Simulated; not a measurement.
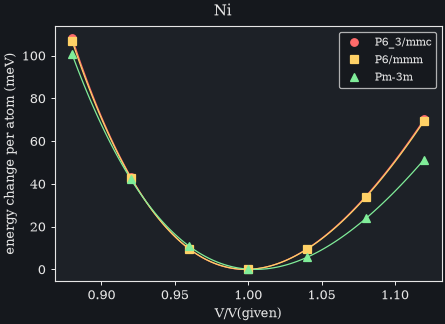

**Figure.** Energy change per atom against V/V(given), with one curve for each structure, for Ni. Each energy curve has its own zero, so the curves don't rank the structures.

Settings that differ: P6_3/mmc: k mesh 16×16×9; P6/mmm: k mesh 10×10×14; Pm-3m: k mesh 13×13×13; V(given) differs: P6_3/mmc 11.48 Å³/atom, P6/mmm 11.69 Å³/atom, Pm-3m 13.21 Å³/atom.

The fitted equilibrium volumes, smallest first, are P6_3/mmc 11.46, P6/mmm 11.67, Pm-3m 13.28 Å³/atom. The fitted bulk moduli, smallest first, are Pm-3m 119, P6/mmm 162, P6_3/mmc 167 GPa.

Method: plane-wave DFT, scalar-relativistic PAW made under PBE with cores redone for the functional, no dispersion; the given relaxed cell is scaled uniformly, energy at zero smearing counts from the unscaled cell, pressure at the given Fermi-Dirac smearing is positive in compression. Level: BLYP, spin-polarised.

- wave cutoff: 420 eV
- smearing width: 0.05 eV

Note: search for a lower magnetic state is off.

Time and hardware: 21 timed runs behind this (BLYP equation of state; inputs of 2 to 3 atoms) took 3.8 to 21 s of wall time each (median 8.5 s), on 2 threads of various Arm Neoverse and Intel Xeon processors. The hosts were shared, so the times are rough. The program was a development build.
